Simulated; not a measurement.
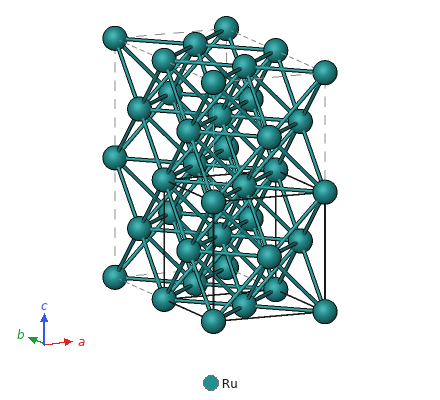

Ru (Fm-3m, No. 225): coordinates from a relaxation with the program, DFT, revPBE, plane waves (420 eV) with PAW, scalar-relativistic; the starting structure was generated, so it need not be a known form of this composition.

```
Ru
1.0
     3.82549    0.00000    0.00000
     0.00000    3.82549    0.00000
     0.00000    0.00000    3.82549
Ru
4
Direct
  0.00000 0.00000 0.00000
  0.00000 0.50000 0.50000
  0.50000 0.00000 0.50000
  0.50000 0.50000 0.00000
```

What will a HAADF-like image along [111] show? The image is simulated as a sum over atoms of Z^1.8, blurred by a 1.08 Å probe (no channelling). The probe carries 15 % of its weight in a tail 2.5 times as wide. The display is stretched by a gamma of 0.65; percentages refer to the linear signal. Shot noise and a slight drift were added.

Answer. The columns repeat on a hexagonal net with a repeat of 1.56 Å (plane group p6mm). All columns are alike (Ru). The shortest distance between visible columns is 1.56 Å in projection. Along the beam the structure repeats every 6.63 Å (by the cell; the image doesn't show it).

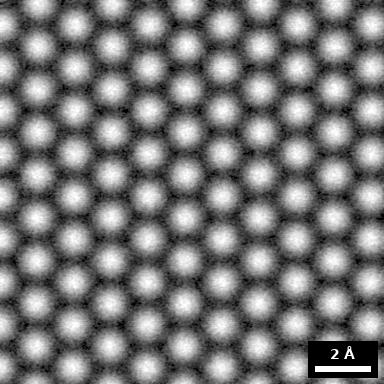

The simulated image.

Run time: the revPBE relaxation behind this took 3 s of wall time on 2 threads of Arm Neoverse V1. The host was shared, so the time is rough. The program was a development build.
